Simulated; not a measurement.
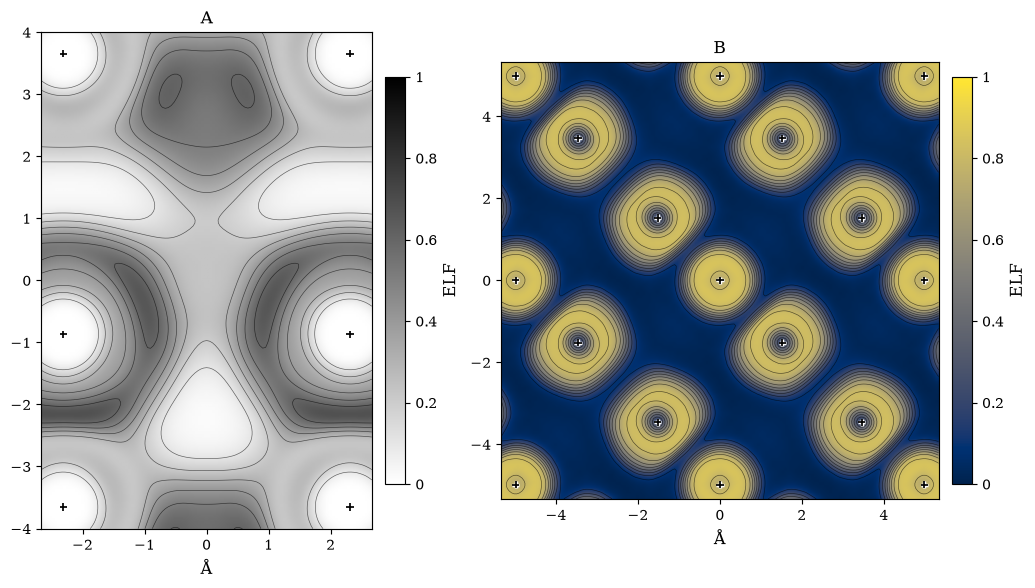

The ELF of 2 systems, each on a plane through atoms (crosses mark nuclei in the plane).

Method: DFT, r2SCAN with spin-orbit coupling, plane waves, PAW.

System 1: InSb, the (010) plane of the conventional cell. Space group P6₃mc; started from the wurtzite prototype, which need not be the ambient phase; changed on purpose from its base cell (uniaxial z strain -4.0%).

```xyz
4
Lattice="4.6247 0.0000 0.0000 -2.3124 4.0051 0.0000 0.0000 0.0000 7.3057" Properties=species:S:1:pos:R:3 pbc="T T T"
In    0.0000    2.6701    7.2828
In    2.3124    1.3350    3.6300
Sb    0.0000    2.6701    2.7625
Sb    2.3124    1.3350    6.4153
```

System 2: HfO2, the (001) plane of the conventional cell. Space group P4₂/mnm; started from the rutile prototype, which need not be the ambient phase; changed on purpose from its base cell (epitaxial xy strain +3.0%); computed pressure about −7 GPa in this cell.

```
CELL_PARAMETERS angstrom
4.98343 0.00000 0.00000
0.00000 4.98343 0.00000
0.00000 0.00000 3.16615
ATOMIC_POSITIONS crystal
Hf 0.00000 0.00000 0.00000
Hf 0.50000 0.50000 0.50000
O 0.30499 0.30499 0.00000
O 0.19501 0.80499 0.50000
O 0.80499 0.19501 0.50000
O 0.69501 0.69501 0.00000
```

Question: Which map belongs to which system?

Answer: Panel A is system 1, InSb: the plane holds In and Sb. In–Sb (2.79 Å): the ELF peaks at about 0.70 between the atoms. Panel B is system 2, HfO2: the plane holds Hf and O. Hf–O (2.15 Å): the ELF peaks at about 0.85 in the valence shell of O, 0.6 Å from its nucleus, and drops to about 0.15 between the two atoms (no localised pair shows between them).

Cost: of two timed runs behind this (inputs of 4 to 6 atoms), the shorter needed 5.2 s of wall time and the longer 15 s, on one NVIDIA H100 GPU, with 2 threads of AMD EPYC 7R13 (Zen 3). The hosts were shared with other jobs. The program was a development build.
